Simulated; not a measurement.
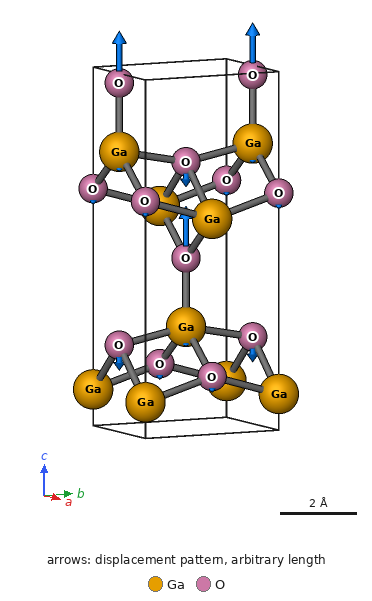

One vibrational mode of a crystal of Ga2O3 (a generated structure) at the zone centre. The blue arrows give the relative displacements of the atoms. A ball-and-stick model of the conventional cell (2 times the calculation's cell), seen from a free direction. Lengths and directions refer to the drawn axes.

Level of theory: DFT PBE, scalar-relativistic, plane waves, PAW.

Input
```yaml
crystal:
  lattice:
    - [3.0932260201, 0.0, 0.0]
    - [0.0, 1.9851893231, 4.8022627444]
    - [0.0, -1.9851893231, 4.8022627444]
  atoms:
    - { symbol: Ga, position: [0.0, 0.1010169147, 0.1010169147] }
    - { symbol: Ga, position: [0.5, 0.7817568309, 0.7817568309] }
    - { symbol: O, position: [0.0, 0.6612160334, 0.6612160334] }
    - { symbol: O, position: [0.5, 0.97388669, 0.97388669] }
    - { symbol: O, position: [0.5, 0.2422145868, 0.2422145868] }
basis:
  ecutwfc: 420
kpoints:
  mp_grid: { grid: [10, 8, 8] }
hamiltonian:
  xc: pbe
scf:
  occupations: { method: fixed }
output:
  eigenvalues: true
phonons:
  method: dfpt
  dielectric: true
  rigid_motions: translations
  eigenvectors: true
  qmesh: [2, 2, 2]
  temperatures: { t_max: 1000, t_step: 100 }
  qpath:
    path:
      - [[0.0, 0.0, 0.0], [0.0, 0.5, 0.5], [0.0, 0.70727795, 0.29272205]]
      - [[0.0, 0.29272205, -0.29272205], [0.0, 0.0, 0.0], [0.5, 0.0, 0.0], [0.5, 0.29272205, -0.29272205]]
      - [[0.5, 0.70727795, 0.29272205], [0.5, 0.5, 0.5], [0.0, 0.5, 0.5]]
      - [[0.0, 0.0, 0.0], [0.0, 0.5, 0.0], [0.5, 0.5, 0.0], [0.5, 0.0, 0.0], [0.5, 0.5, 0.5]]
    npoints: 8
```

Launched with:
```bash
dft run input.yaml --threads 1 --pin off --max-ram 2560MiB --backend cpu --events-out ev --progress --plain --runs-dir out
```

Frequencies are those without the non-analytic (LO–TO) term.

### Describe the mode and give its frequency.

This is the A₁ mode at 20.9 THz, the highest optical level, infrared- and Raman-active by symmetry. All motion is along c; it stretches short Ga–O bonds (1.85 Å); the kinetic energy is shared as O 96 %, Ga 4 %. Its infrared intensity is 6.6 (D/Å)²/amu.

Run time: the PBE phonon run behind this took 36 min on one thread of Intel Xeon 6975P-C (Granite Rapids), with a peak memory of 2.2 GiB. The host was shared, so the time is rough. The program was a development build.
